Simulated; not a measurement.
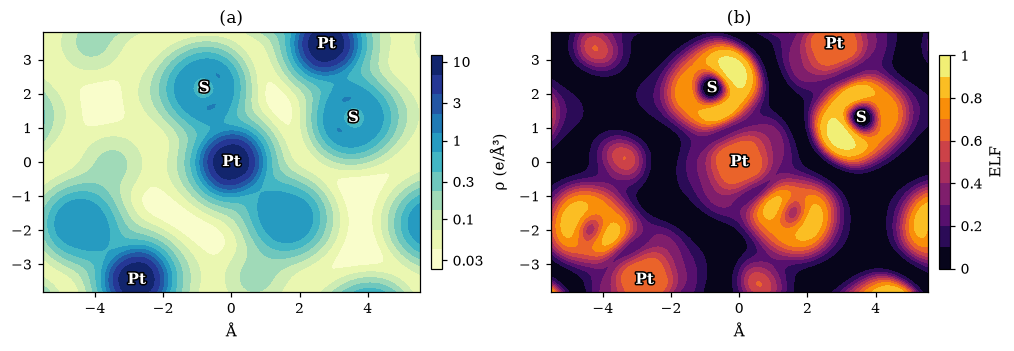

*PtS$_{2}$. (a) valence pseudo-density; (b) ELF on the (011̄) plane of the standardised cell.*

Space group P-1; a cell that goes back to a database of computed crystals (as listed there, or changed since), not necessarily the ambient phase; started from the SiS2-72 prototype, which need not be the ambient phase; changed on purpose from its base cell (shaken).

These are results of DFT, PBEsol, plane waves, PAW, not measurements.

In a PAW calculation such maps are meaningful between the atoms, not at the nuclei.

```
Pt S
1.0
     0.00519    7.58900    7.05546
     4.54691    0.00395   -0.00095
     0.00138    0.02216   -7.07895
Pt S
4 8
Direct
  0.00000 0.00027 0.75000
  0.50000 0.50027 0.75000
  0.49948 0.50024 0.24953
  0.99948 0.00024 0.24953
  0.42803 0.19794 0.42863
  0.92803 0.69794 0.42863
  0.07220 0.30237 0.57163
  0.57220 0.80237 0.57163
  0.07121 0.69755 0.07092
  0.57121 0.19755 0.07092
  0.42722 0.80263 0.92758
  0.92722 0.30263 0.92758
```

Q: Describe what can be read from this map.

A: The section cuts through Pt and S sites.
Atoms just off the plane (S, 0.4 Å away) can leave unmarked features too.
Pt–S (2.31 Å): the density is about 0.76 e/Å³ at the midpoint; the ELF peaks at about 0.90 in the valence shell of S, 0.7 Å from its nucleus, and is about 0.40 at the midpoint.
Between the atoms the lowest density in this plane is 0.02 e/Å³.
The features right at Pt lie inside the PAW spheres, where the map follows smoothed inner orbitals and isn't to be read closely.

Run time: the PBEsol relaxation behind this (6 atoms in its input) took 94 s on 2 threads of Intel Xeon at 2.5 GHz (Skylake/Cascade Lake), with a peak memory of 0.47 GiB. The command was `dft run input.yaml --threads 2 --pin off --max-ram 2211MiB --backend cpu --events-out ev --progress --plain --runs-dir out`. The host was shared, and the program was a development build.
